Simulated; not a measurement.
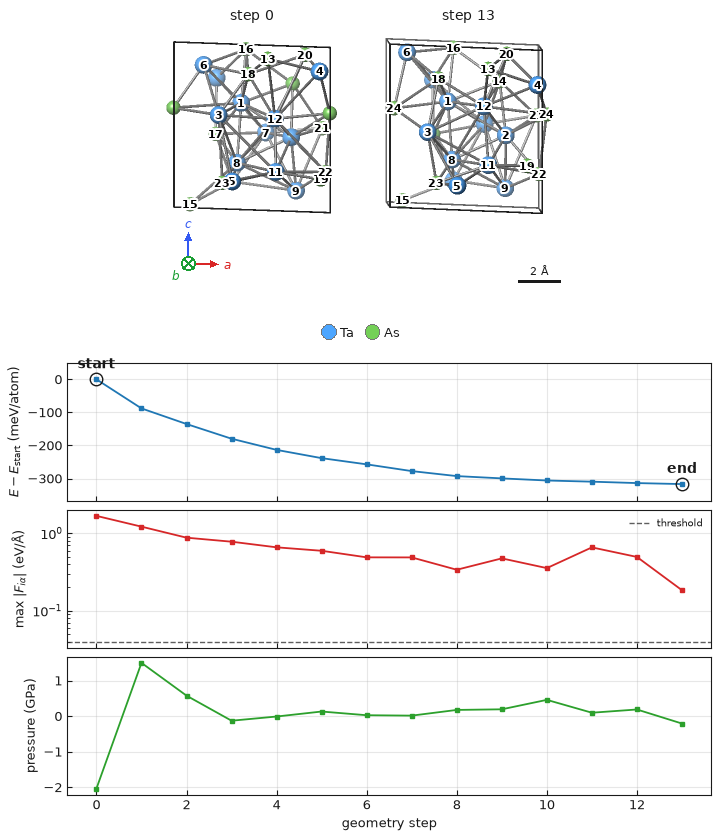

First and last geometry of a relaxation of an amorphous cell of composition TaAs (coarse preliminary run), with the history of the run. A ball-and-stick model of the cell of the calculation, reduced to other axes, seen along the b axis. Lengths and directions refer to the drawn axes.

Case: the last frame of the dynamics.

All numbers below come from DFT PBE, scalar-relativistic, plane waves, PAW.

The input:
```yaml
crystal:
  lattice:
    - [8.032473, 0.12403, 0.186152]
    - [0.12403, 7.631077, -0.394074]
    - [0.186152, -0.394074, 7.740399]
  atoms:
    - { symbol: Ta, position: [0.6457127174, 0.5704544067, 0.3445330342] }
    - { symbol: Ta, position: [0.4487604389, 0.2509809908, 0.3415775021] }
    - { symbol: Ta, position: [0.5674058027, 0.7147015127, 0.7572790583] }
    - { symbol: Ta, position: [0.8526535274, 0.0693982268, 0.8366451705] }
    - { symbol: Ta, position: [0.1678848808, 0.6273017842, 0.0001064371] }
    - { symbol: Ta, position: [0.8677632657, 0.8110749973, 0.5209219257] }
    - { symbol: Ta, position: [0.4714490537, 0.4126467841, 0.0059507226] }
    - { symbol: Ta, position: [0.2821836786, 0.5977547282, 0.3971471916] }
    - { symbol: Ta, position: [0.1265632162, 0.2193009241, 0.219670336] }
    - { symbol: Ta, position: [0.7917057, 0.7276203614, 0.0381685312] }
    - { symbol: Ta, position: [0.2351220501, 0.3491737643, 0.7249707172] }
    - { symbol: Ta, position: [0.5569919245, 0.3540737121, 0.6495212003] }
    - { symbol: As, position: [0.9180438534, 0.3998837257, 0.9324124073] }
    - { symbol: As, position: [0.7735981036, 0.2413670723, 0.2198436028] }
    - { symbol: As, position: [0.0212181165, 0.8971918323, 0.2054899805] }
    - { symbol: As, position: [0.9713262039, 0.5393007884, 0.2898920924] }
    - { symbol: As, position: [0.4525904541, 0.7332023385, 0.1438478971] }
    - { symbol: As, position: [0.8211204346, 0.5252443405, 0.6768592137] }
    - { symbol: As, position: [0.1996415215, 0.0607957596, 0.8910076143] }
    - { symbol: As, position: [0.9511842955, 0.1604239184, 0.5451714655] }
    - { symbol: As, position: [0.5097777052, 0.0515478567, 0.0321975125] }
    - { symbol: As, position: [0.2447841111, 0.029615397, 0.4865674067] }
    - { symbol: As, position: [0.1582638926, 0.6906439362, 0.6963617437] }
    - { symbol: As, position: [0.6017394202, 0.0036916865, 0.5900496184] }
  symmetry: { detect: false }
basis:
  ecutwfc: 420
kpoints:
  mp_grid: { grid: [2, 2, 2], shift: [0.5, 0.5, 0.5] }
hamiltonian:
  xc: pbe
scf:
  occupations: { method: gaussian, width: 0.1 }
  lower_state_search: "off"
output:
  forces: true
  stress: true
  eigenvalues: true
relax:
  adjacent_minimum: "off"
  f_tol: 0.04
  max_steps: 70
  cell: { stress_tol: 0.3 }
```

Launched with:
```bash
dft run input.yaml --threads 2 --pin off --max-ram 5120MiB --backend cpu --events-out ev --progress --plain --runs-dir out
```

Did the run converge, and what did it change?

Answer. The run was cut off at its time limit before the relaxation converged, so the last structure is only a point on the way. After 13 geometry steps the energy has fallen by 317 meV per atom. The largest force component goes from 1.7 to 0.18 eV/Å. Pressure: −2.03 GPa at the start and −0.21 GPa at the end. As18 moves most relative to the cell: 1.12 Å roughly along [−3 −1 −1]. Largest moves by element: As 1.12 Å, Ta 0.89 Å. The drawn cell changes as follows: a 7.642 → 7.472 Å (−2.2 %), b 7.753 → 7.649 Å (−1.3 %), c 8.036 → 7.923 Å (−1.4 %), α 92.7° → 88.7°, β 91.7° → 92.3°, γ 95.8° → 98.8°; the volume changes by −5.4 %. Some distances before and after: Ta4–As18 4.235 → 2.678 Å, Ta3–Ta6 3.114 → 4.615 Å, As15–As20 3.164 → 4.560 Å, Ta4–As19 2.839 → 4.037 Å. New near contacts form: Ta3–As19 (3.94 → 2.90 Å), Ta4–As18 (4.24 → 2.68 Å). Near contacts open: Ta3–Ta6 (3.11 → 4.61 Å), Ta4–As19 (2.84 → 4.04 Å). Bond angles that change, for instance: Ta3–As18–Ta6 75.0° → 119.1°, Ta6–As18–Ta10 93.3° → 134.0°, Ta4–As20–Ta11 88.4° → 128.5°.

Limits of the set-up: the periodic images lie only 7.6 Å apart, so the values are limited by the cell's size.

Time and hardware: a run of the PBE cell relaxation behind this (24 atoms in its input) was stopped at its time limit after 11 min of wall time on 2 threads of Arm Neoverse V1, with a peak memory of 1.3 GiB. The host was shared, and the program was a development build.
